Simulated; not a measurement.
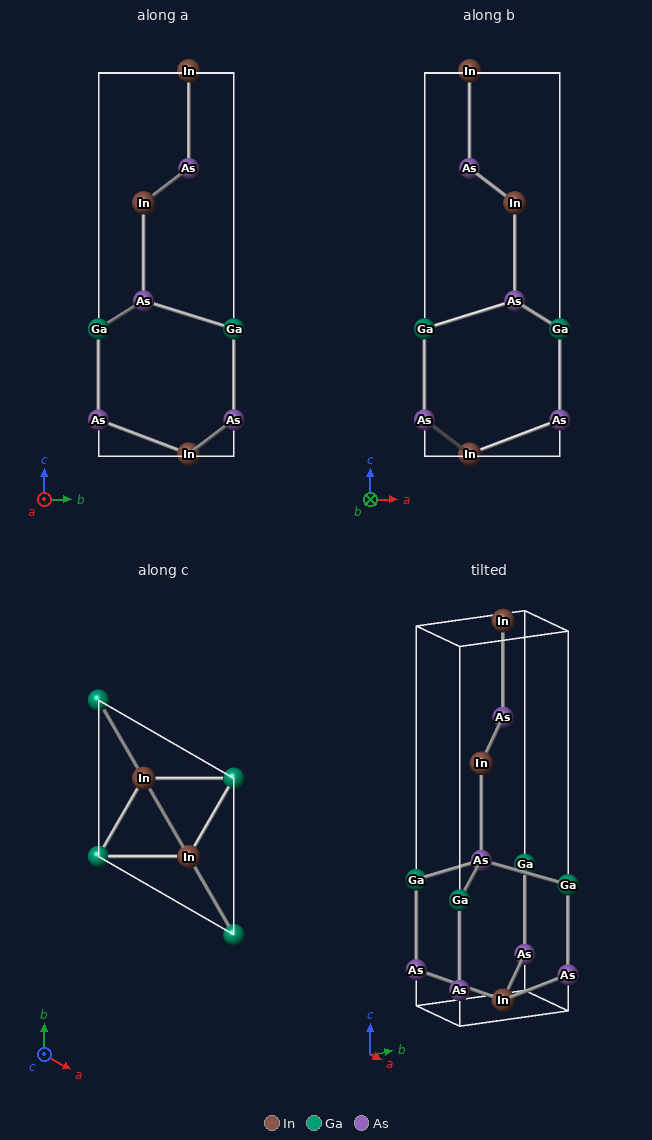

We look at a ball-and-stick model of the crystal along the a axis, along the b axis, along the c axis and slightly off an axis. The lines enclose the conventional unit cell; boundary atoms appear with their images.

Lattice parameters: a = 4.359 Å, b = 4.359 Å, c = 10.688 Å, α = 90.00°, β = 90.00°, γ = 120.00°.

Give the structure in the form of a table of Wyckoff sites, with free fractional coordinates to two decimals.

Space group P3m1 (No. 156).
```csv
atom,site,x,y,z
In,1b,0.3333,0.6667,0.01
In,1c,0.6667,0.3333,0.66
Ga,1a,0.00,0.00,0.33
As,1b,0.3333,0.6667,0.75
As,1c,0.6667,0.3333,0.41
As,1a,0.00,0.00,0.09
```

Provenance: a structure type filled with these elements by a generator (whether the compound takes this form wasn't checked). It was relaxed at fixed volume with DFT PBE, scalar-relativistic, plane waves, PAW.

Cost: the PBE fixed-volume relaxation behind this (6 atoms in its input) took 94 s (wall time) on 4 threads of Arm Neoverse V1, with a peak memory of 0.84 GiB. The host was shared, so the time is rough. The program was a development build.
